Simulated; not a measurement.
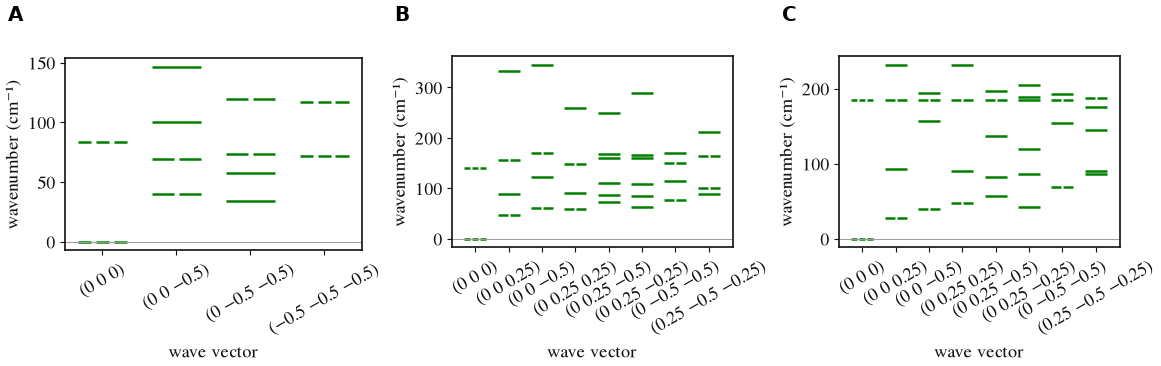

Each panel shows the phonon frequencies at several wave vectors (in fractions of the reciprocal vectors of the given cell) for one of these solids: LiBr, Fm-3m (No. 225), 20.9 Å³/atom; NaCl, F-43m (No. 216), 30.6 Å³/atom; RbCl, Pm-3m (No. 221), 32.1 Å³/atom.

Calculation: harmonic phonon frequencies at the irreducible points of a q mesh with atoms at rest in the given cell, q in fractions of the reciprocal cell vectors, no long-range term at q = 0, imaginary frequencies are negative, the first points where there are many; plane waves with PAW datasets. Level: PBE, no spin polarisation.

Match the panels to the solids.

A is RbCl (modes from 0.0 to 146.5 cm⁻¹); B is LiBr (modes from 0.0 to 345.3 cm⁻¹); C is NaCl (modes from 0.0 to 232.0 cm⁻¹).

Timing: 3 timed runs behind this (PBE phonon) took 53 s to 4.6 min of wall time each, on one thread of AMD EPYC 9R45 (Zen 5) or Arm Neoverse V2. The hosts were shared, and the program was a development build.
